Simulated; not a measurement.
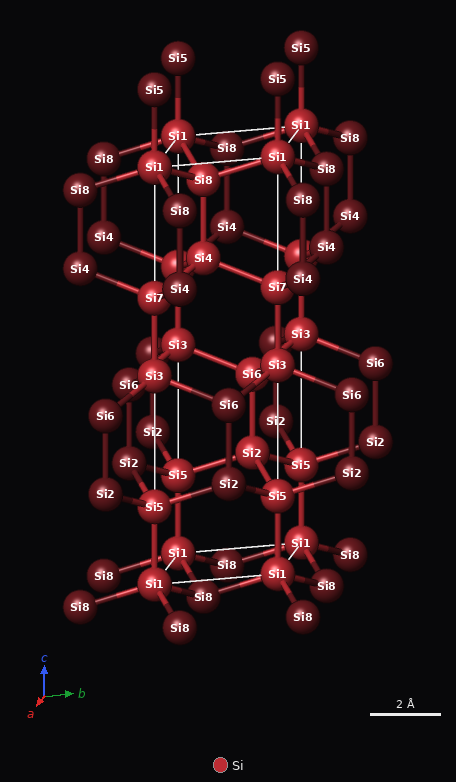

Fig. 1: The structure (ball-and-stick view of the cell of the calculation, seen slightly off an axis; neighbours outside the cell are drawn fainter; atoms are numbered from 1 in the order of the input). Near neighbours in the crystal (not all of them lie inside the picture): Si has 4 Si at 2.30 to 2.33 Å.

**Si: a changed input and its effect**

System: Si (P6₃/mmc, 8 atoms in the cell).
Method of run 1: DFT, r2SCAN, plane waves, PAW, no spin polarisation.

The structure was built on a prototype by a generator. The geometry comes from this level: r2SCAN. Text and figures count atoms from 1; the logs count them from 0 in places.

## Input file, run 1
```yaml
crystal:
  lattice:
    - [3.7617819332, 0.0, 0.0]
    - [-1.8808909666, 3.2577987176, 0.0]
    - [0.0, 0.0, 12.3659726558]
  atoms:
    - { symbol: Si, position: [0.0, 0.0, 0.0005516776] }
    - { symbol: Si, position: [0.3333333333, 0.6666666667, 0.2496687367] }
    - { symbol: Si, position: [0.0, 0.0, 0.5005516776] }
    - { symbol: Si, position: [0.6666666667, 0.3333333333, 0.7496687367] }
    - { symbol: Si, position: [0.0, 0.0, 0.1869483224] }
    - { symbol: Si, position: [0.3333333333, 0.6666666667, 0.4378312633] }
    - { symbol: Si, position: [0.0, 0.0, 0.6869483224] }
    - { symbol: Si, position: [0.6666666667, 0.3333333333, 0.9378312633] }
kpoints:
  mp_grid: { grid: [6, 6, 2] }
hamiltonian:
  xc: r2scan
scf:
  occupations: { method: fixed }
  n_extra_bands: 6
output:
  forces: true
  stress: true
  eigenvalues: true
```

Command:
```bash
dft run input.yaml --threads 2 --pin off --max-ram 3686MiB --backend cpu --events-out ev --progress --plain --runs-dir out
```

Hardware: 2 threads of Arm Neoverse V1, 24 GiB of memory available, shared host.

## Output, shortened to warnings, some set-up lines, iterations and results (run 1)
```
Basis set: ecut = 500 eV, 3825 PW (Γ), exchange–correlation on 120×120×384 points (64 copies of the dense FFT grid, shifted against one another)
Symmetry: 24 space group operations
k-points: 14 of 72
Initial density: superposition of atomic densities (neutral atoms: chi_scale 0, normalization atom), corrected by the library's trained network
[...]
SCF iter   1: F=—  HF=-5112.175182 eV  |F-HF|=—  |Δ(HF+E_count)|=         —  Δρ=3.82e-3  dr2=1.52e-2  dr2_τ=6.12e-2  ethr=1.77e-3  ⟨swp⟩=5.2  Hψ=1511  notcnv=0  defer=50
SCF iter   2: F=—  HF=-5112.253485 eV  |F-HF|=—  |Δ(HF+E_count)|=   7.83e-2  Δρ=2.59e-3  dr2=6.80e-3  dr2_τ=3.49e-5  ethr=4.76e-5  ⟨swp⟩=2.6  Hψ=686  notcnv=0  defer=56
SCF iter   3: F=—  HF=-5112.252977 eV  |F-HF|=—  |Δ(HF+E_count)|=   5.08e-4  Δρ=4.29e-4  dr2=1.94e-4  dr2_τ=8.05e-6  ethr=2.13e-5  ⟨swp⟩=3.0  Hψ=500  notcnv=0  defer=55
SCF iter   4: F=—  HF=-5112.253079 eV  |F-HF|=—  |Δ(HF+E_count)|=   1.02e-4  Δρ=8.37e-5  dr2=1.01e-5  dr2_τ=7.84e-8  ethr=6.07e-7  ⟨swp⟩=2.6  Hψ=507  notcnv=0  defer=51
SCF iter   5: F=—  HF=-5112.253115 eV  |F-HF|=—  |Δ(HF+E_count)|=   3.60e-5  Δρ=1.33e-5  dr2=5.71e-7  dr2_τ=4.58e-9  ethr=3.15e-8  ⟨swp⟩=3.0  Hψ=556  notcnv=0  defer=34
SCF iter   6: F=-5112.253115 eV  HF=-5112.253115 eV  |F-HF|=9.33e-10  |Δ(HF+E_count)|=   1.14e-7  Δρ=4.72e-6  dr2=3.50e-8  dr2_τ=5.74e-10  ethr=3.13e-10  ⟨swp⟩=12.5  Hψ=1847  …
SCF 1 converged in 6 iterations: F = -5112.253115 eV  dr2 = 3.50e-8
SCF converged after 6 iterations
Free energy (F): -5112.253115 eV
Harris-Foulkes:  -5112.253115 eV  (|F-HF|=9.33e-10)
Internal energy: -5112.253115 eV  (E = F + TS)
E sigma→0 (E₀):  -5112.253115 eV
Fermi energy:    6.895203 eV
--- Per-component energies (eV) ---
  E_band       = 41.249523
  E_kinetic    = 332.108929
  E_local      = -201.605892  (includes V_loc(G=0)·N_el)
  E_nonlocal   = 203.638624
  E_hartree    = 57.755160
  E_xc         = -416.008988
  E_vxc        = -403.324651  (∫ρ·V_xc dr)
  E_paw        = -4157.051090  (= ΣΔE_a)
  E_vpaw       = -20.818250  (= ΣTr[D̂ρ^β])
  E_aug_tail   = 0.000034  (compensation charges beyond the density's cutoff)
  E_vtau       = 15.740785  (kinetic-family band-sum trace: ∫τ·v_τ [+ j·A + Jᵃ·Aᵃ] dr)
  E_ewald      = -930.478429
  E_core_change = -0.611464  (= ΣΔE_core)
  E_smearing   = -0.000000  (= −TS)
  E_closure    = 0.000000  (closes the sum)
  Σ components = -5112.253115   (vs F -5112.253115, Δ=0.00e0)
--- Forces (eV/Å), atoms counted from 1 ---
  atom   1  Si    -0.00000000    -0.00000000    -0.00143092
  atom   2  Si    -0.00000000    -0.00000000     0.01277454
  atom   3  Si     0.00000000     0.00000000    -0.00143092
  atom   4  Si    -0.00000000     0.00000000     0.01277454
  atom   5  Si     0.00000000     0.00000000     0.00143092
  atom   6  Si    -0.00000000    -0.00000000    -0.01277454
  atom   7  Si     0.00000000    -0.00000000     0.00143092
  atom   8  Si    -0.00000000     0.00000000    -0.01277454
  max |Σ_I F_I| component: 1.30e-16 eV/Å
--- Stress (GPa, compression-positive) ---
        6.971048       0.000000       0.000000
        0.000000       6.971048       0.000000
        0.000000       0.000000       6.722476
  P = ⅓ Tr σ = 6.8882 GPa (68.882 kbar)
```

For run 2 the input was changed thus:
```diff
-    - [3.7617819332, 0.0, 0.0]
-    - [-1.8808909666, 3.2577987176, 0.0]
-    - [0.0, 0.0, 12.3659726558]
+    - [3.840174845, 0.0, 0.0]
+    - [-1.9200874225, 3.3256889707, 0.0]
+    - [0.0, 0.0, 12.6236709012]
```

Predict how the results change.

With the same functional and potentials, run 2 lies 24.8 meV per atom lower. The gap on the mesh goes from 0.64 to 0.77 eV. The pressure goes from 6.89 to 0.05 GPa. The volume per atom goes from 18.94 to 20.15 Å³. The cell is scaled evenly with the atoms at fixed fractional positions, so −ΔP/Δ ln V estimates the bulk modulus midway between the two volumes: about 110 GPa. The number of SCF iterations is the same. The plane waves at Γ go from 3825 to 4049.

## Output, shortened to warnings, some set-up lines, iterations and results (run 2)
```
Basis set: ecut = 500 eV, 4049 PW (Γ), exchange–correlation on 120×120×384 points (64 copies of the dense FFT grid, shifted against one another)
Symmetry: 24 space group operations
k-points: 14 of 72
Initial density: superposition of atomic densities (neutral atoms: chi_scale 0, normalization atom), corrected by the library's trained network
[...]
SCF iter   1: F=—  HF=-5112.389904 eV  |F-HF|=—  |Δ(HF+E_count)|=         —  Δρ=3.47e-3  dr2=1.59e-2  dr2_τ=4.91e-2  ethr=1.77e-3  ⟨swp⟩=5.2  Hψ=1504  notcnv=0  defer=51
SCF iter   2: F=—  HF=-5112.452866 eV  |F-HF|=—  |Δ(HF+E_count)|=   6.30e-2  Δρ=2.33e-3  dr2=6.76e-3  dr2_τ=2.59e-5  ethr=4.98e-5  ⟨swp⟩=2.3  Hψ=675  notcnv=0  defer=56
SCF iter   3: F=—  HF=-5112.451733 eV  |F-HF|=—  |Δ(HF+E_count)|=   1.13e-3  Δρ=3.08e-4  dr2=1.14e-4  dr2_τ=6.56e-6  ethr=2.11e-5  ⟨swp⟩=2.9  Hψ=530  notcnv=0  defer=55
SCF iter   4: F=—  HF=-5112.451825 eV  |F-HF|=—  |Δ(HF+E_count)|=   9.21e-5  Δρ=5.31e-5  dr2=2.98e-6  dr2_τ=5.47e-8  ethr=3.56e-7  ⟨swp⟩=2.1  Hψ=501  notcnv=0  defer=53
SCF iter   5: F=—  HF=-5112.451764 eV  |F-HF|=—  |Δ(HF+E_count)|=   6.10e-5  Δρ=9.15e-6  dr2=2.94e-7  dr2_τ=1.99e-9  ethr=9.31e-9  ⟨swp⟩=2.1  Hψ=505  notcnv=0  defer=41
SCF iter   6: F=-5112.451764 eV  HF=-5112.451764 eV  |F-HF|=9.49e-9  |Δ(HF+E_count)|=   8.57e-8  Δρ=4.32e-6  dr2=3.01e-8  dr2_τ=4.81e-10  ethr=3.13e-10  ⟨swp⟩=12.7  Hψ=1812  …
SCF 1 converged in 6 iterations: F = -5112.451764 eV  dr2 = 3.01e-8
SCF converged after 6 iterations
Free energy (F): -5112.451764 eV
Harris-Foulkes:  -5112.451764 eV  (|F-HF|=9.49e-9)
Internal energy: -5112.451764 eV  (E = F + TS)
E sigma→0 (E₀):  -5112.451764 eV
Fermi energy:    6.210183 eV
--- Per-component energies (eV) ---
  E_band       = 25.969943
  E_kinetic    = 323.463021
  E_local      = -216.140302  (includes V_loc(G=0)·N_el)
  E_nonlocal   = 199.920919
  E_hartree    = 60.568346
  E_xc         = -412.072504
  E_vxc        = -397.989595  (∫ρ·V_xc dr)
  E_paw        = -4156.096070  (= ΣΔE_a)
  E_vpaw       = -19.989053  (= ΣTr[D̂ρ^β])
  E_aug_tail   = 0.000034  (compensation charges beyond the density's cutoff)
  E_vtau       = 15.568494  (kinetic-family band-sum trace: ∫τ·v_τ [+ j·A + Jᵃ·Aᵃ] dr)
  E_ewald      = -911.483744
  E_core_change = -0.611464  (= ΣΔE_core)
  E_smearing   = -0.000000  (= −TS)
  E_closure    = 0.000000  (closes the sum)
  Σ components = -5112.451764   (vs F -5112.451764, Δ=0.00e0)
--- Forces (eV/Å), atoms counted from 1 ---
  atom   1  Si    -0.00000000     0.00000000    -0.00664410
  atom   2  Si     0.00000000     0.00000000    -0.00692782
  atom   3  Si     0.00000000    -0.00000000    -0.00664410
  atom   4  Si     0.00000000    -0.00000000    -0.00692782
  atom   5  Si     0.00000000    -0.00000000     0.00664410
  atom   6  Si     0.00000000     0.00000000     0.00692782
  atom   7  Si     0.00000000     0.00000000     0.00664410
  atom   8  Si     0.00000000    -0.00000000     0.00692782
  max |Σ_I F_I| component: 9.25e-17 eV/Å
--- Stress (GPa, compression-positive) ---
        0.122489      -0.000000       0.000000
        0.000000       0.122489      -0.000000
        0.000000      -0.000000      -0.108777
  P = ⅓ Tr σ = 0.0454 GPa (0.454 kbar)
```

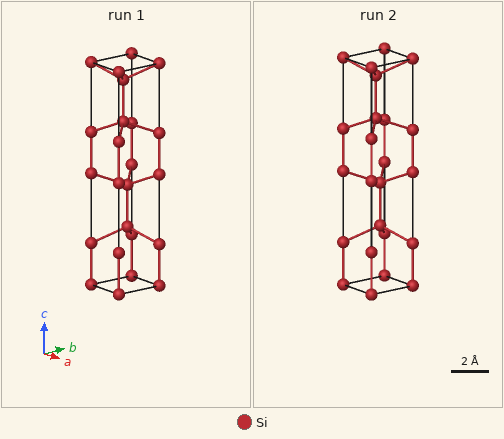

Fig. 2: The two input geometries at one scale (ball-and-stick view of the cell of the calculation, seen slightly off an axis). The atoms keep their places relative to the cell (all moves are under 0.005 Å). Cell: a = b 3.762 → 3.840 Å (+2.1 %), c 12.366 → 12.624 Å (+2.1 %). Volume +6.4 %. Among the contacts that change: Si–Si 2.327 → 2.375 Å, Si–Si 2.306 → 2.354 Å.

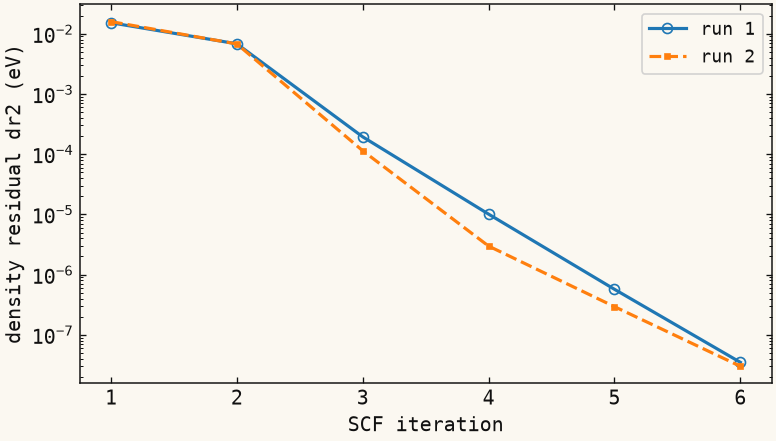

Fig. 3: Convergence of the two runs: density residual dr2 against the SCF iteration. Run 1 takes 6 iterations in all, and run 2 takes 6.

## The two runs side by side

```csv
quantity,run 1,run 2
outcome,converged,converged
free energy per atom (eV),−639.0316,−639.0565
gap on the mesh (eV),0.64,0.77
pressure (GPa),6.89,0.05
volume per atom (Å³),18.94,20.15
largest force (eV/Å),0.013,0.007
SCF iterations,6,6
irreducible k-points,14,14
plane waves at Γ,3825,4049
wall time (shared host),4.2 s,4.5 s
```

For run 1: The cell is under a pressure of 6.9 GPa at this level, so it is not at its volume of zero pressure.
